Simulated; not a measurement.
# Run report: AlN, Wannier-function calculation

System: AlN (Fm-3m, 2 atoms in the cell).
Method: maximally localised Wannier functions of r2SCAN bands, plane waves, PAW, no spin polarisation.

The structure was built on a prototype by a generator. The geometry comes from this level: r2SCAN. It belongs to a series of runs on one base structure; here: anion p. Figures and captions count atoms from 1; the log counts them from 0 in places.

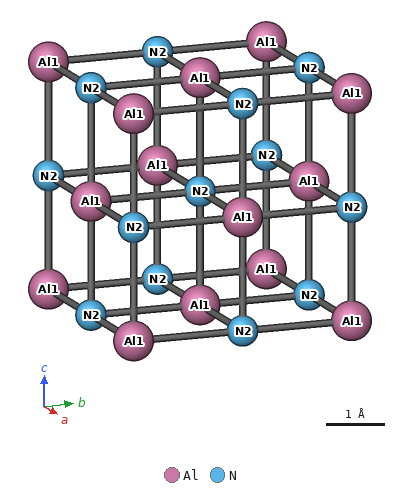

Fig. 1: The structure (ball-and-stick view of the cell 4 times as large as that of the calculation, set on its symmetry axes, seen slightly off an axis; atoms are numbered from 1 in the order of the input). An atom can appear more than once, as a periodic image.

## Summary

| quantity | value |
| --- | --- |
| outcome | converged |
| space group (tolerance 0.01 Å) | Fm-3m (225) |
| electrons treated | 8 |
| free energy | −928.1483 eV |
| total spread of the Wannier functions | 3.816 Å² |
| Fermi energy | 11.096 eV |
| gap on the k-point mesh | 5.52 eV |
| hardware | 4 threads of Arm Neoverse V1, 24 GiB of memory available, shared host |
| wall time | 1.1 s (CPU time 3.3 s) |
| peak memory | 0.3 GiB |

## Input
```yaml
crystal:
  lattice:
    - [0.0, 2.0188684454, 2.0188684454]
    - [2.0188684454, 0.0, 2.0188684454]
    - [2.0188684454, 2.0188684454, 0.0]
  atoms:
    - { symbol: Al, position: [0.0, 0.0, 0.0] }
    - { symbol: "N", position: [0.5, 0.5, 0.5] }
kpoints:
  mp_grid: { grid: [8, 8, 8] }
  band_path:
    path:
      - [[0.0, 0.0, 0.0], [0.5, 4.588618956548e-34, 0.5], [0.625, 0.25, 0.625]]
      - [[0.375, 0.375, 0.75], [0.0, 0.0, 0.0], [0.5, 0.5, 0.5], [0.5, 0.25, 0.75], [0.5, 4.588618956548e-34, 0.5]]
    npoints: 10
hamiltonian:
  xc: r2scan
scf:
  occupations: { method: fixed }
  n_extra_bands: 6
output:
  forces: false
  stress: false
  eigenvalues: true
  wannier:
    kmesh: [8, 8, 8]
    projections: [{ species: "N", l: p, shell: 2 }]
    minimise: true
    write_hr: true
    conv_tol: 1.0e-08
    max_iter: 3000
```

## File wannier.win
```
! dft wannier90 interface
! projections by site (counted from 0) and shell: 1 2P
! states of the run's bands (counted from 1): 2-4
! their least projectability: 0.7068
num_bands = 3
num_wann  = 3
num_iter  = 2000
conv_tol = 1e-8
conv_window = 5
guiding_centres = true
write_hr = true

begin unit_cell_cart
Ang
                      0.0             2.0188684454             2.0188684454
             2.0188684454                      0.0             2.0188684454
             2.0188684454             2.0188684454                      0.0
end unit_cell_cart

begin atoms_frac
Al                       0.0                      0.0                      0.0
N                        0.5                      0.5                      0.5
end atoms_frac

mp_grid = 8 8 8
```

Run as:
```bash
dft run input.yaml --threads 4 --pin off --max-ram 3686MiB --backend cpu --events-out ev --progress --plain --runs-dir out
```

## What the program printed
```
scf.n_extra_bands = 6 over 4 filled bands (N_el = 8.0): the run solves 10 bands
Engine: dft, aarch64-unknown-linux-gnu
Pseudopotentials: kind: paw
Pseudopotential: Al, paw, valence charge 3, recommended cutoff 500 eV (meta_gga), Al.paw
Pseudopotential: N, paw, valence charge 5, recommended cutoff 500 eV (meta_gga), N.paw
Functional definition: r2SCAN
  parameter k0 = 0.174
  parameter k1 = 0.065
  parameter a1 = 4.9479
  exchange = r2scan_x(k0 = k0, k1 = k1, a1 = a1)
  correlation = r2scan_c
Crystal: 2 atoms, lattice volume = 16.457 Å³
Basis set: ecut = 500 eV, 411 PW (Γ), exchange–correlation on 96×96×96 points (64 copies of the dense FFT grid, shifted against one another)
Bands: 10, of which v1, the nominal top of the filled ones, is band 4 counted from 1 (3 counted from 0)
Symmetry: 48 space group operations
Space group: Fm-3m (ITA 225), of the structure as read, at distance tolerance 2.5e-5 Å
k-points: 29 of 512
Non-local potential: Al, projectors of the file, l = 0: 2, l = 1: 2, l = 2: 1
Non-local potential: N, projectors of the file, l = 0: 2, l = 1: 2, l = 2: 1
PAW form: soft (Blöchl's): semilocal exchange-correlation on the pseudo side does not see the compensation charge
PAW frozen core: Al, regenerated for the run's functional (the file was generated under x = pbe(κ = 0.804, μ = 0.2195149727645171), c = pbe(β = 0.06672455060314922))
PAW frozen core: N, regenerated for the run's functional (the file was generated under x = pbe(κ = 0.804, μ = 0.2195149727645171), c = pbe(β = 0.06672455060314922))
PAW one-centre angular grid: Al, 302 points (default); XC on 160 Gauss nodes
PAW one-centre angular grid: N, 302 points (default); XC on 160 Gauss nodes
Initial density: superposition of atomic densities (neutral atoms: chi_scale 0, normalization atom), corrected by the library's trained network
Initial wavefunctions: pseudopotential atomic-orbital guess
Functional: x = r2scan, c = r2scan; τ floored in thin density (d = 2e-4 eV/Å³)
SCF iter   1: F=—  HF=-928.014409 eV  |F-HF|=—  |Δ(HF+E_count)|=         —  Δρ=7.50e-3  dr2=9.37e-3  dr2_τ=1.68e-1  ethr=1.77e-3  ⟨swp⟩=4.1  Hψ=1563  notcnv=0  defer=103
preconditioner: auto → none  [insulator: Δε(μ)=5.490 eV  Ē_g=20.894 eV  n_scr=0 (ndim 8)  ℏωp=25.9 eV  f_vac=0.000  ε∞_Penn≈2.5]
SCF iter   2: F=—  HF=-928.147773 eV  |F-HF|=—  |Δ(HF+E_count)|=   1.33e-1  Δρ=5.46e-3  dr2=2.98e-3  dr2_τ=9.94e-5  ethr=1.17e-4  ⟨swp⟩=2.7  Hψ=726  notcnv=0  defer=111
SCF iter   3: F=—  HF=-928.148313 eV  |F-HF|=—  |Δ(HF+E_count)|=   5.40e-4  Δρ=1.05e-3  dr2=1.89e-4  dr2_τ=8.73e-6  ethr=3.73e-5  ⟨swp⟩=2.6  Hψ=426  notcnv=0  defer=111
SCF iter   4: F=—  HF=-928.148337 eV  |F-HF|=—  |Δ(HF+E_count)|=   2.40e-5  Δρ=3.34e-4  dr2=2.03e-5  dr2_τ=2.38e-6  ethr=2.36e-6  ⟨swp⟩=2.1  Hψ=427  notcnv=0  defer=111
SCF iter   5: F=—  HF=-928.148337 eV  |F-HF|=—  |Δ(HF+E_count)|=   4.84e-7  Δρ=6.89e-5  dr2=8.37e-7  dr2_τ=2.20e-8  ethr=2.54e-7  ⟨swp⟩=2.3  Hψ=349  notcnv=0  defer=55
SCF iter   6: F=-928.148337 eV  HF=-928.148337 eV  |F-HF|=1.17e-8  |Δ(HF+E_count)|=   2.22e-8  Δρ=1.41e-5  dr2=3.42e-8  dr2_τ=4.54e-10  ethr=1.25e-9  ⟨swp⟩=7.1  Hψ=1451  notcnv=0
SCF 1 converged in 6 iterations: F = -928.148337 eV  dr2 = 3.42e-8
  greatest PAW one-centre occupation: 0.792 electrons in one spin orbital (limit 2), on the N atom at site 1 (counted from 0), in its partial waves of l = 0
NSCF: frozen V_eff on 62 k-points
NSCF: frozen V_eff on 32 k-points
the Wannier pass solved 32 of the 512 points of its mesh, and has the states at the others by symmetry: states obtained by the crystal's operations at points that were solved too leave a residual of 1.97e-13 eV (read by the count's bands and the next), within 5.56e-6 eV
SCF converged after 6 iterations
Free energy (F): -928.148337 eV
Harris-Foulkes:  -928.148337 eV  (|F-HF|=1.17e-8)
Internal energy: -928.148337 eV  (E = F + TS)
E sigma→0 (E₀):  -928.148337 eV
Fermi energy:    11.096483 eV
--- Per-component energies (eV) ---
  E_band       = 35.444128
  E_kinetic    = 164.349472
  E_local      = -169.601692  (includes V_loc(G=0)·N_el)
  E_nonlocal   = 53.057547
  E_hartree    = 62.834210
  E_xc         = -100.279288
  E_vxc        = -121.240973  (∫ρ·V_xc dr)
  E_paw        = -602.160491  (= ΣΔE_a)
  E_vpaw       = -23.245004  (= ΣTr[D̂ρ^β])
  E_aug_tail   = 0.000018  (compensation charges beyond the density's cutoff)
  E_vtau       = 6.458885  (kinetic-family band-sum trace: ∫τ·v_τ [+ j·A + Jᵃ·Aᵃ] dr)
  E_ewald      = -336.258441
  E_core_change = -0.089673  (= ΣΔE_core)
  E_smearing   = -0.000000  (= −TS)
  E_closure    = 0.000000  (closes the sum)
  Σ components = -928.148337   (vs F -928.148337, Δ=0.00e0)
--- Band table (eV; the first three rows and the last of 29) ---
  k-point 0: bands = ["-7.3321", "11.0965", "11.0965", "11.0965", "17.6264", "24.0308", "24.0308", "24.0308", "29.6620", "29.6620"]
  k-point 1: bands = ["-7.0072", "9.5733", "10.8986", "10.8986", "18.5002", "22.9758", "24.4923", "24.4923", "28.0029", "28.0029"]
  k-point 2: bands = ["-6.0877", "6.6502", "10.4679", "10.4679", "18.8197", "23.2935", "24.3558", "24.3558", "28.3081", "28.3081"]
  k-point 28: bands = ["-2.9623", "5.2594", "5.2594", "7.1431", "20.1873", "22.7946", "22.7946", "24.4568", "31.8279", "31.8279"]
Wannier search: line search 1 of at most 3000: gauge-dependent spread (as the search counts it) 0.0440006 Å², largest recent change 1.5e-4 Å² and fall left 7.4e-9 Å² against conv_tol 1.0e-8 Å², 0 stops escaped
```

## File wannier.spreads.toml
```
omega_i_ang2 = 3.786566938741565
omega_d_ang2 = 0.000000000000000000000000022770680485550911
omega_od_ang2 = 0.02977721740521473
omega_total_ang2 = 3.81634415614678
least_projectability = 0.7068216427990949
b_vectors_match_mmn = true
n_iter = 20
converged = true
rejected_fitted_steps = 0

[[wannier]]
r = [2.0188684453999546, 2.0188684453999555, 2.018868445399952]
spread = 1.2721146498716749

[[wannier]]
r = [2.018868445399954, 2.0188684453999537, 2.0188684453999555]
spread = 1.2721147380303748

[[wannier]]
r = [2.018868445399954, 2.018868445399956, 2.018868445399957]
spread = 1.2721147682457286

[[curvature_check]]
after_line_search = 6
omega_tilde_before_ang2 = 0.044000583634094134
krylov_steps = 26
lowest_ritz_value_ang2 = -0.032063378254075015
residual_ang2 = 7.21437272251923e-17
settled = true
first_negative_step = 2
curvature_along_ang2 = -0.032063378245945934
angle_rad = 1.146179076089761
omega_tilde_after_ang2 = 0.02992542883534426
outcome = "escaped"

[[curvature_check]]
after_line_search = 20
omega_tilde_before_ang2 = 0.02977721740521473
krylov_steps = 16
lowest_ritz_value_ang2 = 0.007110876081922189
residual_ang2 = 1.496641885072757e-11
settled = true
outcome = "no-negative-curvature"
```

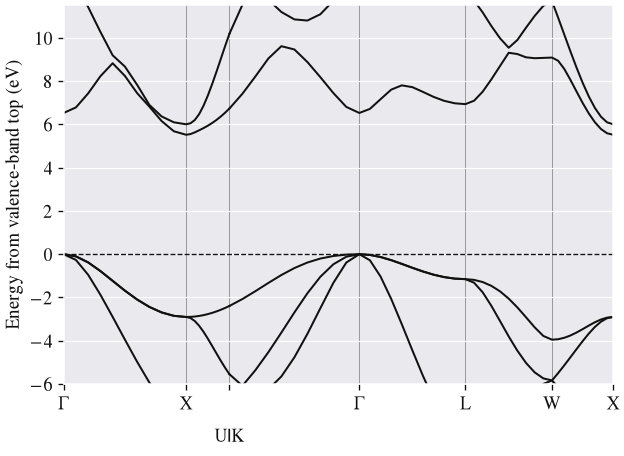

Fig. 2: Band structure along Γ–X–U|K–Γ–L–W–X, with energies from the valence-band top. There is a gap of 5.52 eV on this path, indirect, from Γ to X.
